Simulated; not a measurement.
# TiSi$_{16}$: geometry relaxation (part 1 of 2)

The run: geometry relaxation of TiSi$_{16}$ (defect cell, 17 atoms in the cell). Method and program: DFT PBE, scalar-relativistic, plane waves, PAW, PAW set soft_1, no spin polarisation.

It belongs to a series of runs on one base structure; here: end point A relaxed. Figures and captions count atoms from 1; the log counts them from 0 in places.

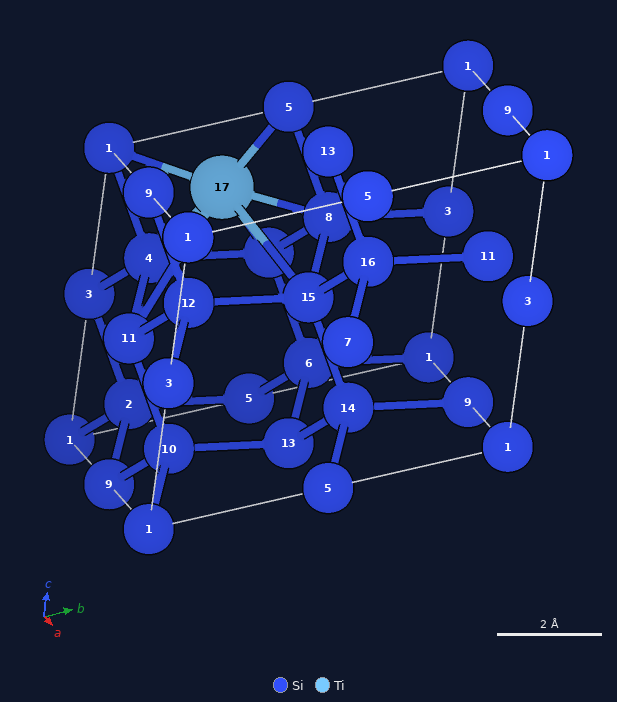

*The starting structure (ball-and-stick view of the cell of the calculation, seen slightly off an axis; atoms are numbered from 1 in the order of the input). An atom can appear more than once, as a periodic image.*

**The input**
```yaml
crystal:
  lattice:
    - [0.0, 5.43, 5.43]
    - [5.43, 0.0, 5.43]
    - [5.43, 5.43, 0.0]
  atoms:
    - { symbol: Si, position: [0.0, 0.0, 0.0] }
    - { symbol: Si, position: [0.125, 0.125, 0.125] }
    - { symbol: Si, position: [0.0, 0.0, 0.5] }
    - { symbol: Si, position: [0.125, 0.125, 0.625] }
    - { symbol: Si, position: [0.0, 0.5, 0.0] }
    - { symbol: Si, position: [0.125, 0.625, 0.125] }
    - { symbol: Si, position: [0.0, 0.5, 0.5] }
    - { symbol: Si, position: [0.125, 0.625, 0.625] }
    - { symbol: Si, position: [0.5, 0.0, 0.0] }
    - { symbol: Si, position: [0.625, 0.125, 0.125] }
    - { symbol: Si, position: [0.5, 0.0, 0.5] }
    - { symbol: Si, position: [0.625, 0.125, 0.625] }
    - { symbol: Si, position: [0.5, 0.5, 0.0] }
    - { symbol: Si, position: [0.625, 0.625, 0.125] }
    - { symbol: Si, position: [0.5, 0.5, 0.5] }
    - { symbol: Si, position: [0.625, 0.625, 0.625] }
    - { symbol: Ti, position: [0.0620563, 0.3236256, 0.7928358] }
basis:
  ecutwfc: 420.0
kpoints:
  mp_grid: { grid: [2, 2, 2] }
hamiltonian:
  xc: pbe
  pseudopotentials: { kind: paw, paw: { folder: soft_1 } }
scf:
  occupations: { method: gaussian, width: 0.02 }
  lower_state_search: "off"
relax:
  f_tol: 0.03
  max_steps: 60
  adjacent_minimum: "off"
output:
  write_density: true
  write_potential: true
  elf: true
  volumetric_format: npy
```

Command:
```bash
dft run input.yaml --threads 1 --pin off --max-ram 3072MiB --backend cpu --events-out ev --progress --plain --runs-dir out
```

**What the program printed**
```
Engine: dft, aarch64-unknown-linux-gnu
Pseudopotentials: kind: paw
Pseudopotential: Si, paw, valence charge 4, recommended cutoff 420 eV (normal), [file]
Pseudopotential: Ti, paw, valence charge 12, recommended cutoff 420 eV (normal), [file]
Functional definition: PBE
  parameter kappa = 0.804
  parameter beta = 0.06672455060314922
  exchange = pbe_x(kappa = kappa, mu = beta*pi^2/3)
  correlation = pbe_c(beta = beta)
Crystal: 17 atoms, lattice volume = 320.206 Å³
Basis set: ecut = 420 eV, 6231 PW (Γ), exchange–correlation on 108×108×108 points (8 copies of the dense FFT grid, shifted against one another)
Bands: 55, of which v1, the nominal top of the filled ones, is band 38 counted from 1 (37 counted from 0)
Symmetry: 1 space group operations
Space group: P1 (ITA 1), of the structure as read, at distance tolerance 6.8e-5 Å
k-points: 8
Non-local potential: Si, projectors of the file, l = 0: 2, l = 1: 2, l = 2: 1
Non-local potential: Ti, projectors of the file, l = 0: 3, l = 1: 2, l = 2: 3, l = 3: 1
PAW form: soft (Blöchl's): semilocal exchange-correlation on the pseudo side does not see the compensation charge
PAW one-centre angular grid: Si, 110 points (default); XC on 64 Gauss nodes
PAW one-centre angular grid: Ti, 590 points (default); XC on 64 Gauss nodes
Initial density: superposition of atomic densities (chi_scale 0.1, normalization cell, long waves kept (reshape's long-wave potential 0.02 eV rms))
Initial wavefunctions: pseudopotential atomic-orbital guess
Functional: x = pbe(κ = 0.804, μ = 0.2195149727645171), c = pbe(β = 0.06672455060314922)
SCF iter   1: F=—  HF=-12677.493232 eV  |F-HF|=—  |Δ(HF+E_count)|=         —  Δρ=1.22e-1  dr2=1.30e2  ethr=3.10e-3  ⟨swp⟩=8.2  Hψ=2377  notcnv=0  defer=34
preconditioner: auto → Resta (q_TF=auto, 2.147 Å⁻¹)  ε∞=6.1  [insulator: Δε(μ)=0.090 eV  Ē_g=7.588 eV  σ=0.020 eV  W_gap=1.00  n_scr=58 (ndim 8)  ℏωp=17.1 eV  f_vac=0.000  D(μ)=0.14/eV (n_scr^D=0)  ε∞_Penn≈6.1]
SCF iter   2: F=—  HF=-12668.936831 eV  |F-HF|=—  |Δ(HF+E_count)|=    8.56e0  Δρ=4.64e-2  dr2=1.78e1  ethr=3.10e-3  ⟨swp⟩=4.0  Hψ=958  notcnv=0  defer=81
SCF iter   3: F=—  HF=-12666.779962 eV  |F-HF|=—  |Δ(HF+E_count)|=    2.16e0  Δρ=1.31e-2  dr2=1.06e0  ethr=3.10e-3  ⟨swp⟩=3.6  Hψ=1044  notcnv=0  defer=77
SCF iter   4: F=—  HF=-12666.676382 eV  |F-HF|=—  |Δ(HF+E_count)|=   1.04e-1  Δρ=3.87e-3  dr2=7.24e-2  ethr=1.39e-3  ⟨swp⟩=2.5  Hψ=443  notcnv=0  defer=77
SCF iter   5: F=—  HF=-12666.678072 eV  |F-HF|=—  |Δ(HF+E_count)|=   1.69e-3  Δρ=2.98e-3  dr2=8.49e-2  ethr=9.53e-5  ⟨swp⟩=3.0  Hψ=773  notcnv=0  defer=77
SCF iter   6: F=—  HF=-12666.672511 eV  |F-HF|=—  |Δ(HF+E_count)|=   5.56e-3  Δρ=4.62e-4  dr2=1.02e-3  ethr=9.53e-5  ⟨swp⟩=2.0  Hψ=529  notcnv=0  defer=78
SCF iter   7: F=—  HF=-12666.672796 eV  |F-HF|=—  |Δ(HF+E_count)|=   2.85e-4  Δρ=1.40e-4  dr2=6.51e-5  ethr=1.35e-6  ⟨swp⟩=2.0  Hψ=706  notcnv=0  defer=78
SCF iter   8: F=-12666.672833 eV  HF=-12666.672846 eV  |F-HF|=1.29e-5  |Δ(HF+E_count)|=   5.00e-5  Δρ=5.33e-5  dr2=1.98e-5  ethr=2.96e-8  ⟨swp⟩=12.2  Hψ=3599  notcnv=0
SCF 1 converged in 8 iterations: F = -12666.672833 eV  dr2 = 1.98e-5
  greatest PAW one-centre occupation: 0.998 electrons in one spin orbital (limit 2), on the Ti atom at site 16 (counted from 0), in its partial waves of l = 0
relax step   1: F+E_penalty+E_count = -12666.67283324 eV  Δ(F+E_penalty+E_count) = +0.000e0 eV  max|allowed force component| = 4.848e0 eV/Å  Δτ_max = 0.0000 Å  (8 SCF iters, dr2 threshold 2.25e-5 eV, accepted)
Initial density: handed on by an earlier stage of this run
Initial wavefunctions: those handed on with the density
SCF iter   1: F=—  HF=-12668.595635 eV  |F-HF|=—  |Δ(HF+E_count)|=         —  Δρ=2.23e-2  dr2=4.62e0  ethr=3.10e-3  ⟨swp⟩=6.1  Hψ=1574  notcnv=0  defer=36
preconditioner: auto → Resta (q_TF=auto, 2.147 Å⁻¹)  ε∞=6.1  [insulator: Δε(μ)=0.125 eV  Ē_g=7.573 eV  σ=0.020 eV  W_gap=0.57  n_scr=58 (ndim 8)  ℏωp=17.1 eV  f_vac=0.000  D(μ)=18.47/eV (n_scr^D=168)  ε∞_Penn≈6.1]
SCF iter   2: F=—  HF=-12668.219156 eV  |F-HF|=—  |Δ(HF+E_count)|=   3.76e-1  Δρ=5.10e-3  dr2=1.06e-1  ethr=3.10e-3  ⟨swp⟩=3.0  Hψ=613  notcnv=0  defer=66
SCF iter   3: F=—  HF=-12668.206729 eV  |F-HF|=—  |Δ(HF+E_count)|=   1.24e-2  Δρ=2.16e-3  dr2=1.07e-2  ethr=1.40e-4  ⟨swp⟩=2.8  Hψ=553  notcnv=0  defer=74
SCF iter   4: F=—  HF=-12668.205606 eV  |F-HF|=—  |Δ(HF+E_count)|=   1.12e-3  Δρ=3.46e-4  dr2=3.60e-4  ethr=1.41e-5  ⟨swp⟩=2.5  Hψ=693  notcnv=0  defer=74
iter 5 did not close the SCF: its close was put off for the readings that it lacked (scf_convergence_deferred on its scf_iter line)
SCF iter   5: F=-12668.205631 eV  HF=-12668.205639 eV  |F-HF|=7.40e-6  |Δ(HF+E_count)|=   3.29e-5  Δρ=7.55e-5  dr2=3.37e-5  ethr=4.73e-7  ⟨swp⟩=2.2  Hψ=611  notcnv=0  defer=74
SCF iter   6: F=-12668.205647 eV  HF=-12668.205646 eV  |F-HF|=4.62e-7  |Δ(HF+E_count)|=   7.56e-6  Δρ=1.92e-5  dr2=1.60e-6  ethr=4.44e-8  ⟨swp⟩=9.8  Hψ=3027  notcnv=0
SCF 2 converged in 6 iterations: F = -12668.205647 eV  dr2 = 1.60e-6
relax step   2: F+E_penalty+E_count = -12668.20564655 eV  Δ(F+E_penalty+E_count) = -1.533e0 eV  max|allowed force component| = 1.585e0 eV/Å  Δτ_max = 0.1125 Å  (6 SCF iters, dr2 threshold 1.00e-4 eV, accepted)
iter 1 solved again at ethr=2.99e-3 eV; its pass at ethr=3.10e-3 eV (dr2=2.27e0 eV) is discarded
SCF iter   1: F=—  HF=-12668.817052 eV  |F-HF|=—  |Δ(HF+E_count)|=         —  Δρ=1.74e-2  dr2=2.20e0  ethr=2.99e-3  ⟨swp⟩=1.0  Hψ=2031  notcnv=0  defer=28
preconditioner: auto → Resta (q_TF=auto, 2.147 Å⁻¹)  ε∞=6.2  [insulator: Δε(μ)=0.031 eV  Ē_g=7.486 eV  σ=0.020 eV  W_gap=0.54  n_scr=58 (ndim 8)  ℏωp=17.1 eV  f_vac=0.000  D(μ)=19.95/eV (n_scr^D=180)  ε∞_Penn≈6.2]
SCF iter   2: F=—  HF=-12668.588237 eV  |F-HF|=—  |Δ(HF+E_count)|=   2.29e-1  Δρ=8.04e-3  dr2=3.94e-1  ethr=2.89e-3  ⟨swp⟩=2.0  Hψ=452  notcnv=0  defer=31
SCF iter   3: F=—  HF=-12668.556479 eV  |F-HF|=—  |Δ(HF+E_count)|=   3.18e-2  Δρ=2.43e-3  dr2=3.96e-2  ethr=5.18e-4  ⟨swp⟩=3.4  Hψ=661  notcnv=0  defer=58
SCF iter   4: F=—  HF=-12668.555423 eV  |F-HF|=—  |Δ(HF+E_count)|=   1.06e-3  Δρ=1.02e-3  dr2=5.69e-3  ethr=5.21e-5  ⟨swp⟩=2.9  Hψ=569  notcnv=0  defer=62
SCF iter   5: F=—  HF=-12668.555296 eV  |F-HF|=—  |Δ(HF+E_count)|=   1.28e-4  Δρ=5.05e-4  dr2=1.31e-3  ethr=7.49e-6  ⟨swp⟩=1.0  Hψ=378  notcnv=0  defer=62
SCF iter   6: F=—  HF=-12668.555263 eV  |F-HF|=—  |Δ(HF+E_count)|=   3.24e-5  Δρ=1.95e-4  dr2=2.67e-4  ethr=1.73e-6  ⟨swp⟩=1.4  Hψ=381  notcnv=0  defer=62
SCF iter   7: F=-12668.555248 eV  HF=-12668.555249 eV  |F-HF|=1.15e-6  |Δ(HF+E_count)|=   1.46e-5  Δρ=2.88e-5  dr2=2.65e-6  ethr=1.32e-7  ⟨swp⟩=10.6  Hψ=3254  notcnv=0
SCF 3 converged in 7 iterations: F = -12668.555248 eV  dr2 = 2.65e-6
  greatest PAW one-centre occupation: 0.999 electrons in one spin orbital (limit 2), on the Ti atom at site 16 (counted from 0), in its partial waves of l = 0
relax step   3: F+E_penalty+E_count = -12668.55524751 eV  Δ(F+E_penalty+E_count) = -3.496e-1 eV  max|allowed force component| = 6.738e-1 eV/Å  Δτ_max = 0.2000 Å  (7 SCF iters, dr2 threshold 1.00e-4 eV, accepted)
[...]
preconditioner: auto → Resta (q_TF=auto, 2.147 Å⁻¹)  ε∞=6.3  [insulator: Δε(μ)=0.044 eV  Ē_g=7.447 eV  σ=0.020 eV  W_gap=0.59  n_scr=58 (ndim 8)  ℏωp=17.1 eV  f_vac=0.000  D(μ)=18.61/eV (n_scr^D=168)  ε∞_Penn≈6.3]
preconditioner: auto → Kerker (q_TF=auto, 2.147 Å⁻¹)  [metal: Δε(μ)=0.024 eV  Ē_g=7.436 eV  σ=0.020 eV  W_gap=0.49  n_scr=58 (ndim 8)  ℏωp=17.1 eV  f_vac=0.000  D(μ)=21.51/eV (n_scr^D=258)]
relax step   4: F+E_penalty+E_count = -12668.87927554 eV  Δ(F+E_penalty+E_count) = -3.240e-1 eV  max|allowed force component| = 1.246e0 eV/Å  Δτ_max = 0.1952 Å  (6 SCF iters, dr2 threshold 4.85e-5 eV, accepted)
preconditioner: auto → Kerker (q_TF=auto, 2.147 Å⁻¹)  [metal: Δε(μ)=0.000 eV  Ē_g=7.452 eV  σ=0.020 eV  W_gap=0.01  n_scr=58 (ndim 8)  ℏωp=17.1 eV  f_vac=0.000  D(μ)=33.47/eV (n_scr^D=458)]
relax step   5: F+E_penalty+E_count = -12669.27375179 eV  Δ(F+E_penalty+E_count) = -3.945e-1 eV  max|allowed force component| = 1.075e0 eV/Å  Δτ_max = 0.1951 Å  (6 SCF iters, dr2 threshold 1.00e-4 eV, accepted)
eigensolver tolerance schedule calibrated: the retry pair's looser diagonalisation under-reported the residual by θ = 0.10 (0.18/decade); ethr = c·dr2/N_el runs at the constant in force after the calibration composes with the one it found (an armed cap, an earlier calibration), c = 3.0e-2
preconditioner: auto → Kerker (q_TF=auto, 2.147 Å⁻¹)  [metal: Δε(μ)=0.007 eV  Ē_g=7.478 eV  σ=0.020 eV  W_gap=0.18  n_scr=58 (ndim 8)  ℏωp=17.1 eV  f_vac=0.000  D(μ)=49.02/eV (n_scr^D=748)]
relax step   6: F+E_penalty+E_count = -12669.67757289 eV  Δ(F+E_penalty+E_count) = -4.038e-1 eV  max|allowed force component| = 8.122e-1 eV/Å  Δτ_max = 0.1915 Å  (6 SCF iters, dr2 threshold 1.00e-4 eV, accepted)
eigensolver tolerance schedule calibrated: the retry pair's looser diagonalisation under-reported the residual by θ = 0.08 (0.14/decade); ethr = c·dr2/N_el runs at the constant in force after the calibration composes with the one it found (an armed cap, an earlier calibration), c = 4.8e-2
preconditioner: auto → Resta (q_TF=auto, 2.147 Å⁻¹)  ε∞=6.2  [insulator: Δε(μ)=0.040 eV  Ē_g=7.523 eV  σ=0.020 eV  W_gap=0.65  n_scr=58 (ndim 8)  ℏωp=17.1 eV  f_vac=0.000  D(μ)=24.82/eV (n_scr^D=282)  ε∞_Penn≈6.2]
preconditioner: auto → Kerker (q_TF=auto, 2.147 Å⁻¹)  [metal: Δε(μ)=0.015 eV  Ē_g=7.521 eV  σ=0.020 eV  W_gap=0.38  n_scr=58 (ndim 8)  ℏωp=17.1 eV  f_vac=0.000  D(μ)=35.06/eV (n_scr^D=530)]
relax step   7: F+E_penalty+E_count = -12670.03213792 eV  Δ(F+E_penalty+E_count) = -3.546e-1 eV  max|allowed force component| = 4.428e-1 eV/Å  Δτ_max = 0.1911 Å  (6 SCF iters, dr2 threshold 1.00e-4 eV, accepted)
preconditioner: auto → Resta (q_TF=auto, 2.147 Å⁻¹)  ε∞=6.1  [insulator: Δε(μ)=0.023 eV  Ē_g=7.569 eV  σ=0.020 eV  W_gap=0.51  n_scr=58 (ndim 8)  ℏωp=17.1 eV  f_vac=0.000  D(μ)=33.81/eV (n_scr^D=458)  ε∞_Penn≈6.1]
preconditioner: auto → Kerker (q_TF=auto, 2.147 Å⁻¹)  [metal: Δε(μ)=0.015 eV  Ē_g=7.569 eV  σ=0.020 eV  W_gap=0.37  n_scr=58 (ndim 8)  ℏωp=17.1 eV  f_vac=0.000  D(μ)=42.41/eV (n_scr^D=608)]
relax step   8: F+E_penalty+E_count = -12670.18972421 eV  Δ(F+E_penalty+E_count) = -1.576e-1 eV  max|allowed force component| = 1.570e-1 eV/Å  Δτ_max = 0.2000 Å  (6 SCF iters, dr2 threshold 5.83e-5 eV, accepted)
preconditioner: auto → Kerker (q_TF=auto, 2.147 Å⁻¹)  [metal: Δε(μ)=0.005 eV  Ē_g=7.567 eV  σ=0.020 eV  W_gap=0.14  n_scr=58 (ndim 8)  ℏωp=17.1 eV  f_vac=0.000  D(μ)=17.86/eV (n_scr^D=168)]
preconditioner: auto → Resta (q_TF=auto, 2.147 Å⁻¹)  ε∞=6.1  [insulator: Δε(μ)=0.043 eV  Ē_g=7.571 eV  σ=0.020 eV  W_gap=0.52  n_scr=58 (ndim 8)  ℏωp=17.1 eV  f_vac=0.000  D(μ)=18.63/eV (n_scr^D=168)  ε∞_Penn≈6.1]
relax step   9: F+E_penalty+E_count = -12670.21534443 eV  Δ(F+E_penalty+E_count) = -2.562e-2 eV  max|allowed force component| = 4.765e-2 eV/Å  Δτ_max = 0.0395 Å  (6 SCF iters, dr2 threshold 3.10e-6 eV, accepted)
preconditioner: auto → Kerker (q_TF=auto, 2.147 Å⁻¹)  [metal: Δε(μ)=0.033 eV  Ē_g=7.561 eV  σ=0.020 eV  W_gap=0.49  n_scr=58 (ndim 8)  ℏωp=17.1 eV  f_vac=0.000  D(μ)=16.32/eV (n_scr^D=168)]
relax step  10: F+E_penalty+E_count = -12670.21650767 eV  Δ(F+E_penalty+E_count) = -1.163e-3 eV  max|allowed force component| = 1.782e-2 eV/Å  Δτ_max = 0.0125 Å  (6 SCF iters, accepted)
preconditioner: auto → Resta (q_TF=auto, 2.147 Å⁻¹)  ε∞=6.1  [insulator: Δε(μ)=0.038 eV  Ē_g=7.561 eV  σ=0.020 eV  W_gap=0.52  n_scr=58 (ndim 8)  ℏωp=17.1 eV  f_vac=0.000  D(μ)=17.04/eV (n_scr^D=168)  ε∞_Penn≈6.1]
relax step  11: F+E_penalty+E_count = -12670.21670097 eV  Δ(F+E_penalty+E_count) = -1.933e-4 eV  max|allowed force component| = 8.822e-3 eV/Å  Δτ_max = 0.0039 Å  (6 SCF iters, accepted)
preconditioner: auto → Resta (q_TF=auto, 2.147 Å⁻¹)  ε∞=6.1  [insulator: Δε(μ)=0.042 eV  Ē_g=7.561 eV  σ=0.020 eV  W_gap=0.54  n_scr=58 (ndim 8)  ℏωp=17.1 eV  f_vac=0.000  D(μ)=18.23/eV (n_scr^D=168)  ε∞_Penn≈6.1]
relax step  12: F+E_penalty+E_count = -12670.21674427 eV  Δ(F+E_penalty+E_count) = -4.331e-5 eV  max|allowed force component| = 3.119e-3 eV/Å  Δτ_max = 0.0027 Å  (6 SCF iters, accepted)
```

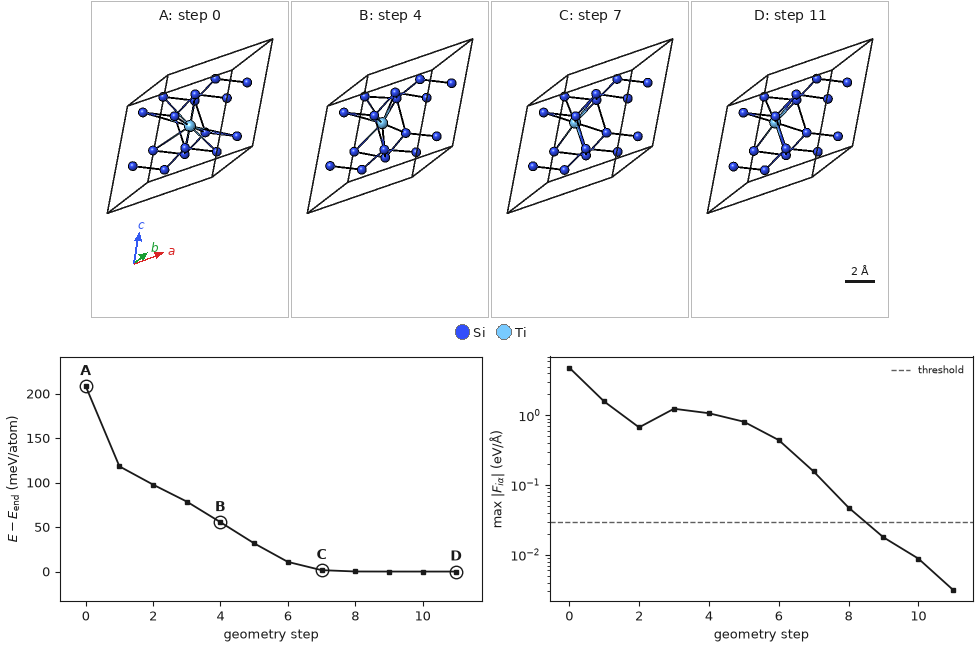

*Frames of the relaxation (ball-and-stick view of the cell of the calculation (origin shifted), seen slightly off an axis) above the curves, on which the letters mark them (the first geometry is step 0 here and step 1 in the log).*

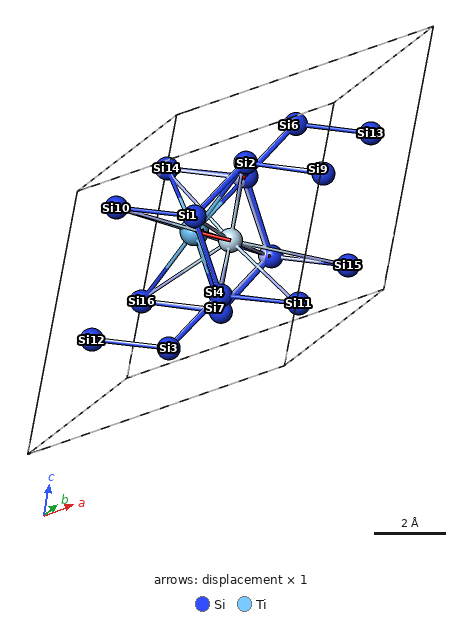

*Start (faint) and end (solid) with the displacements as red arrows, at true length (ball-and-stick view of the cell of the calculation (origin shifted), seen slightly off an axis).*

The largest move is that of Ti17, 1.10 Å. By element the largest moves are Ti 1.10 Å, Si 0.13 Å. The cell stays as it was. Distances before and after: Si12–Ti17 3.532 → 4.677 Å, Si13–Ti17 3.527 → 2.423 Å, Si15–Ti17 3.485 → 4.495 Å, Si11–Ti17 3.494 → 4.494 Å. New near contacts form: Si10–Ti17 (3.57 → 2.76 Å), Si13–Ti17 (3.53 → 2.42 Å), Si14–Ti17 (3.56 → 2.76 Å). Among the angles that change: Si16–Si7–Ti17 100.6° → 69.7°, Si10–Si1–Ti17 99.6° → 69.6°, Si6–Si7–Ti17 150.0° → 179.5°. After 11 geometry steps the energy has fallen by 208 meV per atom. Largest force component: 4.8 eV/Å at the start, 0.0031 eV/Å at the end. (Atoms are counted from 1 in the order of the input.)

```
NSCF: frozen V_eff on 8 k-points
the band table was solved once a step of the walk had ended and its energy, with any forces and stress, was formed, with the checks that follow a solve (2830 applications of the Hamiltonian). They found nothing against the state; the energy, forces and stress were not computed again (output.eigenvalues in the input reference)
Free energy (F): -12670.216744 eV
Harris-Foulkes:  -12670.216744 eV  (|F-HF|=1.66e-10)
Internal energy: -12670.213145 eV  (E = F + TS)
E sigma→0 (E₀):  -12670.214945 eV
Entropy (-TS):   -0.003599 eV (-0.212 meV/atom)
Fermi energy:    7.577553 eV
[...]
--- Per-component energies (eV) ---
  E_band       = -107.601512
  E_kinetic    = 946.181367
  E_local      = -2116.648580  (includes V_loc(G=0)·N_el)
  E_nonlocal   = 426.953850
  E_hartree    = 876.279407
  E_xc         = -1023.397192
  E_vxc        = -915.000536  (∫ρ·V_xc dr)
  E_paw        = -9229.256394  (= ΣΔE_a)
  E_vpaw       = -201.646935  (= ΣTr[D̂ρ^β])
  E_aug_tail   = 0.000519  (compensation charges beyond the density's cutoff)
  E_ewald      = -2550.326121
  E_smearing   = -0.003599  (= −TS)
  E_closure    = 0.000000  (closes the sum)
  Σ components = -12670.216744   (vs F -12670.216744, Δ=0.00e0)
```

The PBE relaxation behind this (17 atoms in its input) needed 87 s (wall time) on one thread of Arm Neoverse V2, with a peak memory of 0.56 GiB. The host was shared with other jobs. The program was a development build.
